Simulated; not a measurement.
**Band-structure calculation, with input and output: Ni**

System: Ni (2 atoms in the cell).
Method: DFT PBE, spin-orbit coupling, plane waves, PAW.

The structure was made by a generator; it need not be a known phase. Figures and captions count atoms from 1; the log counts them from 0 in places.

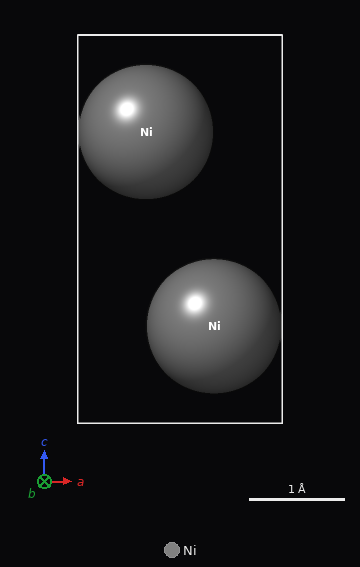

Figure 1. The input geometry (spheres-only view of the cell of the calculation, along the b axis).

The input
```yaml
crystal:
  lattice:
    - [2.4832184774, 0.0, 0.0]
    - [-1.2416092387, 2.1505302846, 0.0]
    - [0.0, 0.0, 4.0885746997]
  atoms:
    - { symbol: Ni, position: [0.3333333333, 0.6666666667, 0.75], spin: 0.72, spin_axis: [0.0, 0.0, 1.0] }
    - { symbol: Ni, position: [0.6666666667, 0.3333333333, 0.25], spin: 0.72, spin_axis: [0.0, 0.0, 1.0] }
basis:
  ecutwfc: 600
  ecutrho_ratio: 5
kpoints:
  mp_grid: { grid: [20, 20, 10] }
  band_path:
    path:
      - [[0.0, 0.0, 0.0], [0.5, 0.0, 0.0], [0.33333333, 0.33333333, 0.0], [0.0, 0.0, 0.0], [0.0, 0.0, 0.5], [0.5, 0.0, 0.5], [0.33333333, 0.33333333, 0.5], [0.0, 0.0, 0.5]]
      - [[0.5, 0.0, 0.5], [0.5, 0.0, 0.0]]
      - [[0.33333333, 0.33333333, 0.5], [0.33333333, 0.33333333, 0.0]]
    npoints: 10
hamiltonian:
  xc: pbe
scf:
  occupations: { method: gaussian, width: 0.05 }
  lower_state_search: "off"
  n_extra_bands: 26
output:
  forces: true
  stress: true
  eigenvalues: true
  populations: true
  dos: { projected: true, de: 0.02, nscf_kmesh: { grid: [30, 30, 15] } }
  bader: true
magnetization:
  noncollinear: true
  spin_orbit: true
checkpoint:
  read: start.run
  write: ck
  compress: false
  write_wavefunctions: false
  write_every: 100000
```

Launched with:
```bash
dft run input.yaml --threads 4 --pin off --max-ram 8192MiB --backend cpu --events-out ev --progress --plain --runs-dir out
```

Log
```
Warning: output.stress: scf.convergence.dr2_threshold = 1e-7 eV (the SCF's general default) is looser than the 2e-10 eV advised for a printed stress (1e-10 eV for each atom of the cell: 2). What an SCF threshold leaves in a stress goes as its square root, and in the free energy as the threshold itself, and one threshold admits the most on a small cell: of the crystals measured, under no hybrid functional and no lock of the moments, on runs that ended without the residual-converged pass, on stresses that held no estimate of that error, the worst erred by over 100 MPa in a component at 1e-7 eV an atom and by under 5 at 1e-10. Set scf.convergence.dr2_threshold to 2e-10 eV or tighter. The threshold is an SCF's pass mark: one that does not reach it within its budget of iterations ends unconverged, or closes short of it on a stop that the run arms, and scf.convergence.dr2_threshold's page says what that costs each kind of run
Warning: checkpoint.read: spin seed differs: saved ae878e6ed41b…, current 0fbcd6170a23…; the loaded state replaces the seed-built initial guess (but the starting_ns of a DFT+U solve that opens without the state's occupation matrices), so the run may converge into the producing seed's basin, or, where the symmetry group that follows from this deck's starting moments and starting_ns does not hold the saved magnetisation, lose that magnetisation at its first build. Where atoms have moved since the state was saved, this difference can also decide whether moments are moved with them. A self-consistent run of this deck without the state starts from its starting moments and, under a DFT+U term, its starting_ns
scf.n_extra_bands = 26 over 36 filled bands (N_el = 36.0): the run solves 62 bands
Engine: dft, x86_64-unknown-linux-gnu
Pseudopotentials: kind: paw_fr
Pseudopotential: Ni, paw_fr, valence charge 18, recommended cutoff 420 eV (normal), Ni.paw#standard-fr
Functional definition: PBE
  parameter kappa = 0.804
  parameter beta = 0.06672455060314922
  exchange = pbe_x(kappa = kappa, mu = beta*pi^2/3)
  correlation = pbe_c(beta = beta)
Crystal: 2 atoms, lattice volume = 21.834 Å³
Basis set: ecut = 600 eV, 701 PW (Γ), exchange–correlation on 48×48×80 points (8 copies of the dense FFT grid, shifted against one another)
Bands: 62, of which v1, the nominal top of the filled ones, is band 36 counted from 1 (35 counted from 0)
Symmetry: 12 space group operations + 12 with time reversal
Magnetic group: BNS 194.270 (UNI 1500), of the structure as read, at distance tolerance 2.8e-5 Å
k-points: 264 of 4000 (time reversal used)
Projection manifold: j_resolved (fully-relativistic pseudo-atomic orbitals)
Non-local potential: Ni, projectors of the file, l = 0: 3, l = 1: 4, l = 2: 6, l = 3: 2
PAW form: soft (Blöchl's): semilocal exchange-correlation on the pseudo side does not see the compensation charge
PAW one-centre angular grid: Ni, 590 points (default); XC on 64 Gauss nodes
Initial density: read from a saved state, or passed on in memory by an earlier SCF of this step, an earlier step, the calling program or the single point that the run made first
Starting moments: Σ|m| = 1.44 μB on 2 of 2 sites; this step starts from the density that it was given
Initial wavefunctions: pseudopotential atomic-orbital guess
Functional: x = pbe(κ = 0.804, μ = 0.2195149727645171), c = pbe(β = 0.06672455060314922)
iter 1 solved again at ethr=1.15e-9 eV; its pass at ethr=3.10e-3 eV (dr2=4.16e-7 eV) is discarded
SCF iter   1: F=—  HF=-11680.015607 eV  |F-HF|=—  |Δ(HF+E_count)|=         —  Δρ=1.41e-6  dr2=2.13e-10  dr2_m=2.58e-11  ethr=1.15e-9  |M|=1.27e0 ∫|m|=1.45e0 μB  |m|>n=0.0e0 m-floor=0.0e0 τ_xc=7.8e-5 mc-row=0.0e0  β_m=0.30  ⟨swp⟩=5.4  Hψ=164487  notcnv=0  defer=6
preconditioner: auto → none  [metal: Δε(μ)=0.003 eV  Ē_g=20.422 eV  σ=0.050 eV  W_gap=0.03  n_scr=8 (ndim 8)  ℏωp=35.5 eV  f_vac=0.000  D(μ)=4.53/eV (n_scr^D=96)]
SCF iter   2: F=-11680.015607 eV  HF=-11680.015607 eV  |F-HF|=2.36e-11  |Δ(HF+E_count)|=   1.53e-7  Δρ=5.97e-7  dr2=4.11e-11  dr2_m=1.05e-11  ethr=1.00e-12  |M|=1.27e0 ∫|m|=1.45e0 μB  |m|>n=0.0e0 m-floor=0.0e0 τ_xc=7.8e-5 mc-row=0.0e0  ⟨swp⟩=7.1  Hψ=59833  notcnv=0
SCF 1 converged in 2 iterations: F = -11680.015607 eV  dr2 = 4.11e-11
  greatest PAW one-centre occupation: 1.000 electrons in one spin orbital (limit 2), on the Ni atom at site 1 (counted from 0), in its partial waves of l = 1
NSCF: frozen V_eff on 93 k-points
NSCF: frozen V_eff on 728 k-points
SCF converged after 2 iterations
Magnetization: |M| = 1.2749 μB,  M = (+0.0000, +0.0000, +1.2749) μB
Absolute magnetization: 1.4564 μB (∫|m|, with the PAW one-centre terms)
  site 0: m = (+0.0000, -0.0000, +0.6762) μB, |m| = 0.6762 μB  (R = 1.02 Å)
  site 1: m = (+0.0000, -0.0000, +0.6762) μB, |m| = 0.6762 μB  (R = 1.02 Å)
Free energy (F): -11680.015607 eV
Harris-Foulkes:  -11680.015607 eV  (|F-HF|=2.36e-11)
Internal energy: -11680.009951 eV  (E = F + TS)
E sigma→0 (E₀):  -11680.012779 eV
Entropy (-TS):   -0.005656 eV (-2.828 meV/atom)
Fermi energy:    18.134500 eV
--- Per-component energies (eV) ---
  E_band       = -570.999097
  E_kinetic    = 564.080723
  E_local      = -6887.213206  (includes V_loc(G=0)·N_el)
  E_nonlocal   = 1272.030352
  E_hartree    = 2875.364569
  E_xc         = -169.499836
  E_vxc        = -218.563966  (∫ρ·V_xc dr)
  E_paw        = -3260.664364  (= ΣΔE_a)
  E_vpaw       = -1052.061602  (= ΣTr[D̂ρ^β])
  E_aug_tail   = 0.000150  (compensation charges beyond the density's cutoff)
  E_ewald      = -6074.108338
  E_smearing   = -0.005656  (= −TS)
  E_closure    = 0.000000  (closes the sum)
  Σ components = -11680.015607   (vs F -11680.015607, Δ=0.00e0)
--- Forces (eV/Å), atoms counted from 1 ---
  atom   1  Ni     0.00000000     0.00000000     0.00000000
  atom   2  Ni    -0.00000000    -0.00000000     0.00000000
  max |Σ_I F_I| component: 4.63e-18 eV/Å
--- Stress (GPa, compression-positive) ---
       -0.000645      -0.000000       0.000000
       -0.000000      -0.000645       0.000000
        0.000000       0.000000       0.000769
  P = ⅓ Tr σ = -0.0002 GPa (-0.002 kbar)
--- Band table (eV; the first three rows and the last of 264) ---
  k-point 0: bands = ["-85.5517", "-85.5199", "-84.7057", "-84.6728", "-47.1547", "-47.0925", "-46.9411", "-46.8213", "-45.1332", "-45.1023", "-44.8602", "-44.7399", "-44.6605", "-44.4758", "-44.3070", "-44.2751", "8.9622", "9.0011", "13.2244", "13.6179", "15.6399", "15.6655", "15.8497", "15.9227", "16.1157", "16.2670", "16.3479", "16.4526", "16.4982", "16.5335", "16.6839", "16.8191", "17.1091", "17.2028", "17.3312", "17.4430", "17.5693", "17.6301", "18.0710", "18.1777", "23.5743", "23.9925", "40.4115", "40.5555", "42.3589", "42.4595", "42.5517", "42.6483", "43.0870", "43.1995", "43.3443", "43.4393", "43.8059", "43.8159", "43.9046", "43.9105", "48.0112", "48.1046", "48.7473", "48.7562", "48.8115", "48.8203"]
  k-point 1: bands = ["-85.5509", "-85.5206", "-84.7049", "-84.6736", "-47.1531", "-47.0940", "-46.9381", "-46.8242", "-45.1324", "-45.1031", "-44.8574", "-44.7430", "-44.6561", "-44.4804", "-44.3062", "-44.2759", "9.0590", "9.0978", "13.1791", "13.5427", "15.6176", "15.6509", "15.8238", "15.9032", "16.0921", "16.2717", "16.3319", "16.4799", "16.5074", "16.5241", "16.6797", "16.7933", "17.1667", "17.2428", "17.2442", "17.2502", "17.3450", "17.4347", "18.0691", "18.1698", "24.1842", "24.5538", "40.3782", "40.5321", "42.0354", "42.0684", "42.4508", "42.5502", "42.6462", "42.7416", "43.1563", "43.2580", "43.8432", "43.8585", "43.9394", "43.9507", "48.4392", "48.4401", "48.4804", "48.4814", "48.7965", "48.8078"]
  k-point 2: bands = ["-85.5487", "-85.5229", "-84.7025", "-84.6760", "-47.1486", "-47.0983", "-46.9294", "-46.8325", "-45.1302", "-45.1053", "-44.8491", "-44.7518", "-44.6433", "-44.4938", "-44.3040", "-44.2782", "9.3461", "9.3845", "13.0056", "13.2752", "15.5555", "15.6216", "15.7765", "15.8503", "16.0285", "16.2357", "16.2996", "16.4593", "16.4595", "16.5013", "16.6228", "16.6486", "16.7163", "16.7264", "17.3063", "17.3150", "17.3717", "17.4082", "18.0527", "18.1421", "25.6726", "25.9631", "39.5789", "39.6188", "40.6680", "40.7435", "42.6684", "42.7422", "42.7785", "42.8438", "42.9252", "43.0172", "43.9539", "43.9834", "44.0429", "44.0686", "47.7627", "47.7671", "47.7795", "47.7831", "49.1053", "49.2035"]
  k-point 263: bands = ["-85.5102", "-85.5102", "-84.6629", "-84.6629", "-47.2089", "-47.2063", "-46.9217", "-46.9210", "-45.2446", "-45.2403", "-44.8537", "-44.8484", "-44.5916", "-44.5705", "-44.4179", "-44.3997", "14.4856", "14.4912", "14.7814", "14.8067", "14.9796", "14.9844", "15.2730", "15.3062", "15.3420", "15.4115", "15.8073", "15.9104", "16.3318", "16.4699", "17.0224", "17.1602", "17.3947", "17.4254", "18.1809", "18.2095", "23.2502", "23.2668", "23.4776", "23.4829", "25.2059", "25.2313", "25.4552", "25.4729", "27.2211", "27.2431", "27.4384", "27.4619", "40.0100", "40.0343", "40.0609", "40.0832", "41.4630", "41.4659", "41.4864", "41.4880", "44.9181", "44.9281", "44.9689", "44.9789", "54.1652", "54.1741"]
--- Löwdin populations: 2 sites ---
  site symbol       q [e]
     0     Ni     17.7827
     1     Ni     17.7827
  spilling = 0.012074 (of n_electrons = 36.000000)
--- Bader charges: 2 sites ---
  site symbol  charge [e]  shift [e]  m_x [muB]  m_y [muB]  m_z [muB]
     0     Ni      0.0000     0.0000     0.0000     0.0000     0.6375
     1     Ni      0.0000     0.0000     0.0000     0.0000     0.6375
  estimated error of the sums over rays = 1.6e-5 e
```

File populations.tsv
```
# site	symbol	l	j	q
# orbitals = lowdin
# n_electrons = 36.000000
# spilling = 0.012074
0	Ni	0_3S	0.5	1.996142
0	Ni	0_4S	0.5	0.957388
0	Ni	1_3P	0.5	1.999438
0	Ni	1_3P	1.5	3.998735
0	Ni	2_3D	1.5	3.579913
0	Ni	2_3D	2.5	5.251044
1	Ni	0_3S	0.5	1.996142
1	Ni	0_4S	0.5	0.957388
1	Ni	1_3P	0.5	1.999438
1	Ni	1_3P	1.5	3.998735
1	Ni	2_3D	1.5	3.579913
1	Ni	2_3D	2.5	5.251044
```

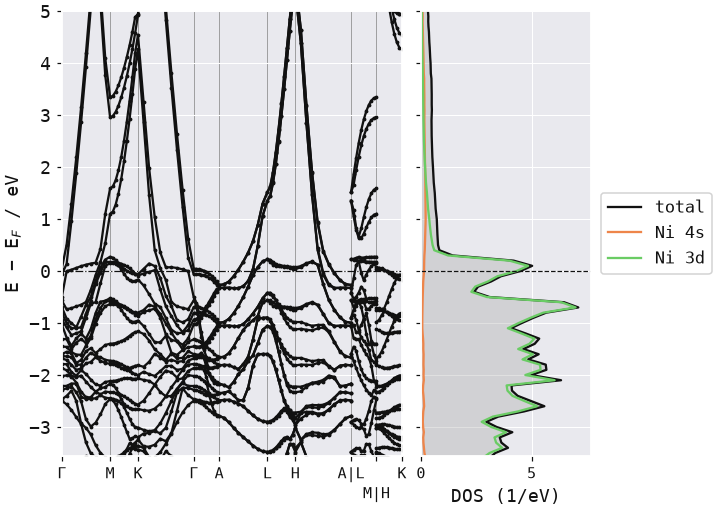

Figure 2. Band structure along Γ–M–K–Γ–A–L–H–A|L–M|H–K and density of states (projected on Löwdin-orthogonalised atomic shells), with energies from the Fermi level. Bands cross the Fermi level: a metal at this level of theory.

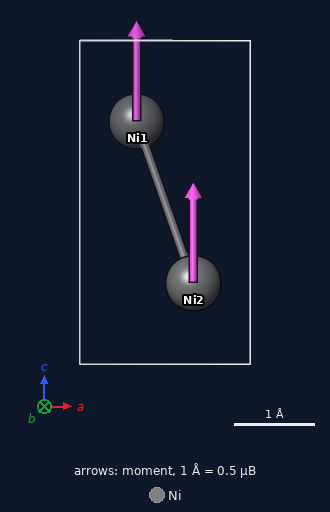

Figure 3. Magnetic moments of the sites as pink arrows (ball-and-stick view of the cell of the calculation, along the b axis; atoms are numbered from 1 in the order of the input); small moments hardly show. Site moments: Ni1, Ni2 (0.65 μB). They are counted near the atoms and needn't add up to the moment of the cell.

Results in brief

| quantity | value |
| --- | --- |
| outcome | converged |
| space group (tolerance 0.01 Å) | P6₃/mmc (194) |
| electrons treated | 36 |
| free energy | −11680.0156 eV |
| Fermi energy | 18.134 eV |
| gap on the k-point mesh | none (metallic) |
| net moment of the cell | 1.27 μB |
| integrated absolute moment | 1.46 μB |
| pressure | 0.00 GPa |
| largest force (length of the vector) | under 0.001 eV/Å |
| hardware | 4 threads of an x86-64 CPU, shared host |
| wall time | 74 s (CPU time 4.8 min) |
| peak memory | 2.1 GiB |

Remarks

The program warns: the SCF threshold is looser than advised for the printed stress.
